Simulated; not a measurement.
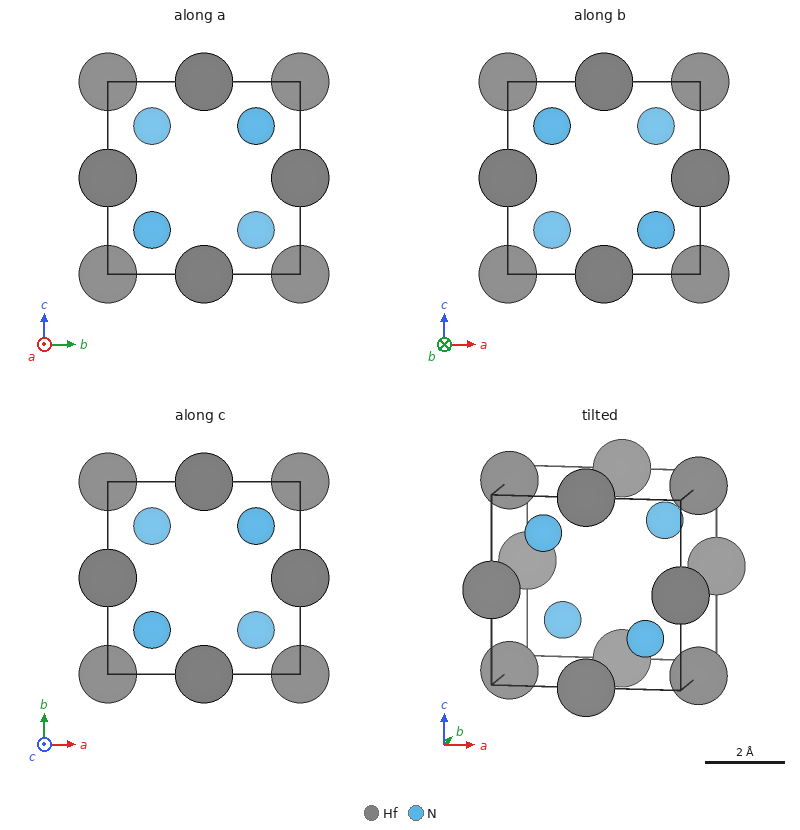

The image is a spheres-only drawing of a crystal, viewed along the a axis, along the b axis, along the c axis and slightly off an axis. The lines enclose the conventional unit cell; boundary atoms appear with their images.

Lattice parameters: a = 4.8951 Å, b = 4.8951 Å, c = 4.8951 Å, α = 90.000°, β = 90.000°, γ = 90.000°.

Write down what is shown as a CIF in P1 with every atom of the cell, with free fractional coordinates to two decimals.

Answer.
```cif
data_structure
_symmetry_space_group_name_H-M 'P 1'
_symmetry_Int_Tables_number 1
_cell_length_a 4.8951
_cell_length_b 4.8951
_cell_length_c 4.8951
_cell_angle_alpha 90.000
_cell_angle_beta 90.000
_cell_angle_gamma 90.000
_cell_volume 117.29
loop_
_atom_site_label
_atom_site_type_symbol
_atom_site_fract_x
_atom_site_fract_y
_atom_site_fract_z
_atom_site_occupancy
Hf1 Hf 0.00 0.00 0.50 1
Hf2 Hf 0.50 0.00 0.00 1
Hf3 Hf 0.00 0.50 0.00 1
N1 N 0.77 0.23 0.23 1
N2 N 0.23 0.77 0.23 1
N3 N 0.23 0.23 0.77 1
N4 N 0.77 0.77 0.77 1
```

Starting structure: a structure type filled with these elements by a generator (whether the compound takes this form wasn't checked). Earlier steps of the study may have refined or changed the cell and positions. It went into a calculation with the program.

The PBE single point behind this (7 atoms in its input) took 2.1 min of wall time on one thread of Arm Neoverse V2, with a peak memory of 0.59 GiB. The command was `dft run input.yaml --threads 1 --pin off --max-ram 2048MiB --backend cpu --events-out ev --progress --plain --runs-dir out`. The host was shared, so the time is rough. The program was a development build.
